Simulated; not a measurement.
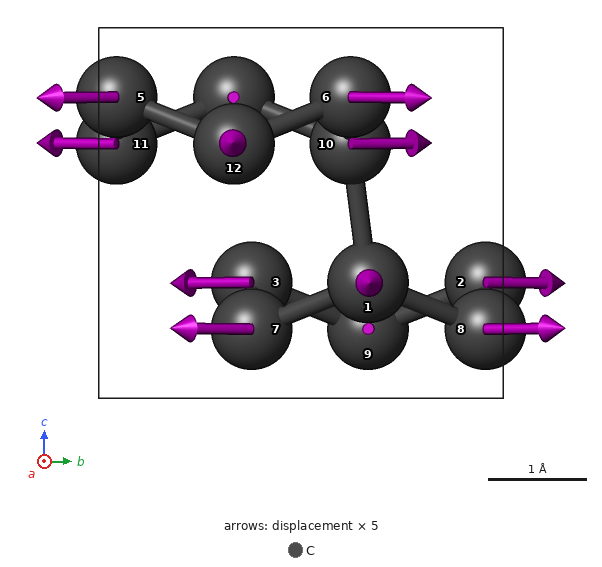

A relaxation of a crystal of C (a generated structure, set up in P6_322) (coarse preliminary run). The starting structure is drawn; purple arrows show the displacements (the part carried along by the change of the cell is left out), 5 times their true length.

Style: ball-and-stick. Shown: the cell of the calculation, along the a axis.

All numbers below come from DFT PBE, scalar-relativistic, plane waves, PAW.

The input:
```yaml
crystal:
  lattice:
    - [4.76560339, 0.0, 0.0]
    - [-2.3828017, 4.1271336, 0.0]
    - [0.0, 0.0, 3.78439057]
  atoms:
    - { symbol: C, position: [0.62219803, 0.66580451, 0.3131748] }
    - { symbol: C, position: [0.33419549, 0.95639353, 0.3131748] }
    - { symbol: C, position: [0.04360647, 0.37780197, 0.3131748] }
    - { symbol: C, position: [0.37780197, 0.33419549, 0.8131748] }
    - { symbol: C, position: [0.66580451, 0.04360647, 0.8131748] }
    - { symbol: C, position: [0.95639353, 0.62219803, 0.8131748] }
    - { symbol: C, position: [0.33419549, 0.37780197, 0.1868252] }
    - { symbol: C, position: [0.62219803, 0.95639353, 0.1868252] }
    - { symbol: C, position: [0.04360647, 0.66580451, 0.1868252] }
    - { symbol: C, position: [0.66580451, 0.62219803, 0.6868252] }
    - { symbol: C, position: [0.37780197, 0.04360647, 0.6868252] }
    - { symbol: C, position: [0.95639353, 0.33419549, 0.6868252] }
basis:
  ecutwfc: 420
kpoints:
  mp_grid: { grid: [6, 6, 4] }
hamiltonian:
  xc: pbe
scf:
  occupations: { method: gaussian, width: 0.1 }
  lower_state_search: "off"
output:
  forces: true
  stress: true
  eigenvalues: true
relax:
  adjacent_minimum: "off"
  f_tol: 0.04
  max_steps: 70
  cell: { stress_tol: 0.4 }
```

Launched with:
```bash
dft run input.yaml --threads 1 --pin off --max-ram 2560MiB --backend cpu --events-out ev --progress --plain --runs-dir out
```

Question: What did the optimiser do to the structure, and how much energy did it gain?

Answer: The largest moves relative to the cell, 0.19 Å, are those of 12 atoms (C1, C2, C3, C4 and others). C10 goes along +b. The volume changes by −8.0 %, with a = b 4.766 → 4.350 Å (−8.7 %), c 3.784 → 4.180 Å (+10.5 %). Some distances before and after: C1–C9 2.064 → 1.542 Å, C1–C10 1.459 → 1.566 Å, C1–C7 1.453 → 1.542 Å, C1–C8 1.465 → 1.542 Å. New near contacts form: C1–C9 (2.06 → 1.54 Å), C2–C7 (2.06 → 1.54 Å), C3–C8 (2.06 → 1.54 Å), C4–C12 (2.06 → 1.54 Å). Among the angles between lasting bonds that change: C8–C1–C10 121.2° → 109.9°. The space group (tolerance 0.01 Å) goes from P6_322 (No. 182) to P6_3/mmc (No. 194). Over 7 accepted moves (9 points after the start) the energy falls by 12.219 eV per cell of the calculation. The largest force component goes from 3.8 to 0.0019 eV/Å. Pressure: 24.38 GPa at the start and 0.07 GPa at the end. At 2 points the geometry stayed and the basis and grid were re-selected for the new cell (energy shift of 24.5 meV per cell of the calculation at most each time).

The PBE cell relaxation behind this (12 atoms in its input) took 63 s (wall time) on one thread of Intel Xeon at 2.7 GHz, with a peak memory of 0.35 GiB. The host was shared with other jobs. The program was a development build.
